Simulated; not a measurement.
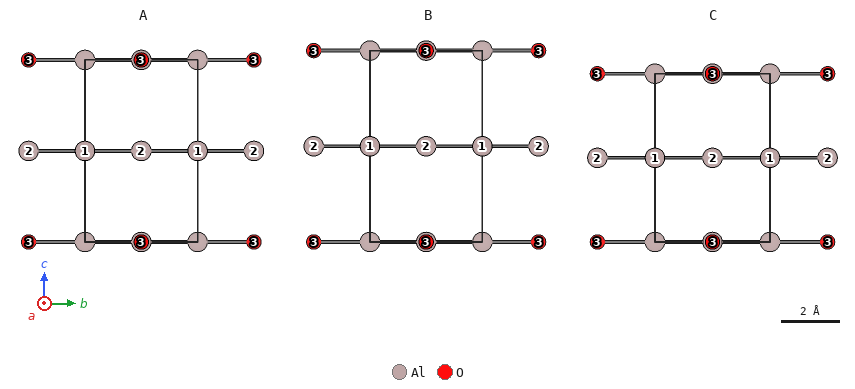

3 geometries from one relaxation of crystalline Al2O (a generated structure, set up in I4/mmm) (coarse preliminary run), in shuffled order. Style: ball-and-stick. Shown: the conventional cell (2 times the calculation's cell), along the a axis. Lengths and directions refer to the drawn axes.

The calculation used DFT PBE, scalar-relativistic, plane waves, PAW. Set-up: plane-wave cutoff 420 eV; k-point mesh 6 × 6 × 6; occupations gaussian; smearing width 0.1 eV; no spin polarisation; cell and atoms relaxed; force threshold 0.04 eV/Å; at most 70 steps.

Question: Order the frames from highest to lowest energy.

Answer: B, A, C. They are steps 0, 1, 5, at +77.4 meV per atom, +38.8 meV per atom relative to the last. Over 3 accepted moves (5 points after the start) the energy falls by 77.4 meV per atom. All forces vanish by symmetry, so only the cell relaxes. Pressure: −1.29 GPa at the start and −0.21 GPa at the end. The line search rejected the trial step at point 3 of the run, counted from 0. At 1 point the geometry stayed and the basis and grid were re-selected for the new cell (energy shift of 0.2 meV per atom at most each time). The atoms keep their places relative to the cell (all moves are under 0.005 Å). Cell: a = b 3.881 → 3.973 Å (+2.4 %), c 6.608 → 5.809 Å (−12.1 %). Volume −7.9 %. Some distances before and after: Al1–O3 1.941 → 1.987 Å. The space group stays I4/mmm (No. 139). Cost: 7.3 s on 1 thread of Arm Neoverse V1, with other jobs on the host, peak memory 0.29 GiB.
